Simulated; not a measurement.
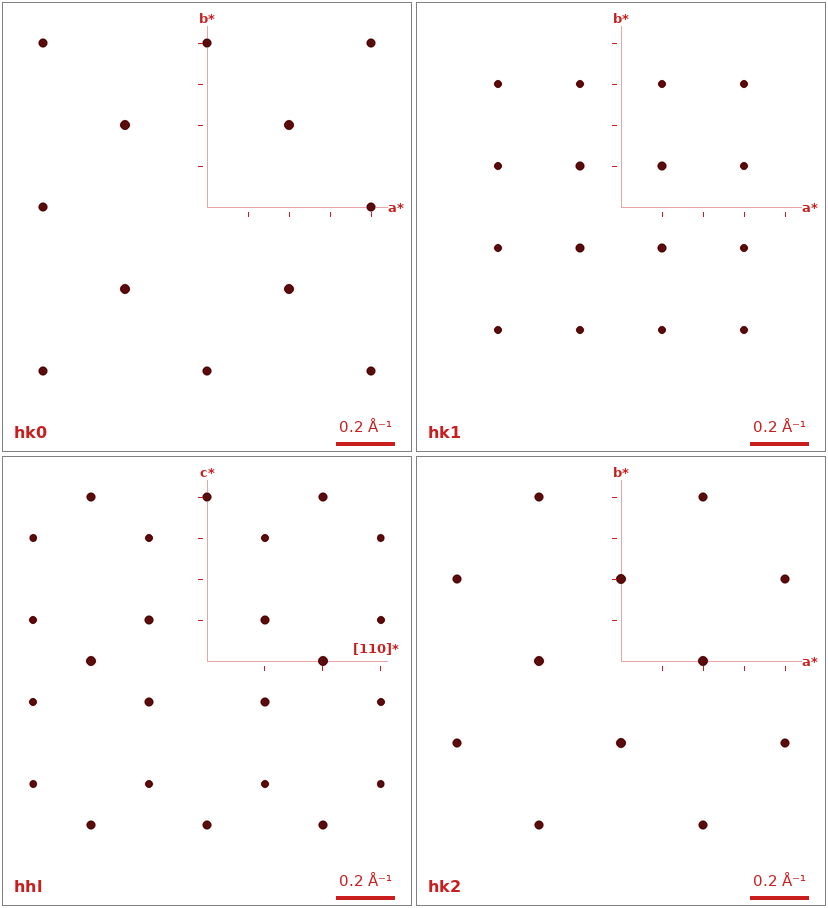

Simulated precession-type sections (X-rays; kinematic intensities, B = 0.5 Å²). The ticks mark integer indices of the conventional cell.

Read the reciprocal cell and give the direct cell.

Answer. a* = 0.143, b* = 0.143, c* = 0.143 Å⁻¹; the cell is cubic with a = 7.00 Å.

Which reflection conditions do the layers show?

Answer. Reflections are present only under these conditions. hkl: h + k = 2n, h + l = 2n; hk0: h = 2n, h + k = 4n; hhl: h + l = 2n; h00: h = 4n. The lattice is face-centred (F). Further gaps, such as 2 2 2, 4 4 2, come from atoms on special positions, not from the group's general conditions.

Which space groups fit?

Answer. The intensities have Laue symmetry m-3m (the hk0 layer shows 4mm, hk1 shows 4mm). With these conditions only Fd-3m (No. 227) fits. The compound is In. Structure: coordinates from a relaxation with DFT, BLYP, plane waves (420 eV) with PAW, scalar-relativistic; the starting structure was generated, so it need not be a known form of this composition.

Time and hardware: the BLYP relaxation behind this (2 atoms in its input) needed 5.6 s of wall time on 2 threads (processor not recorded). The program was a development build.
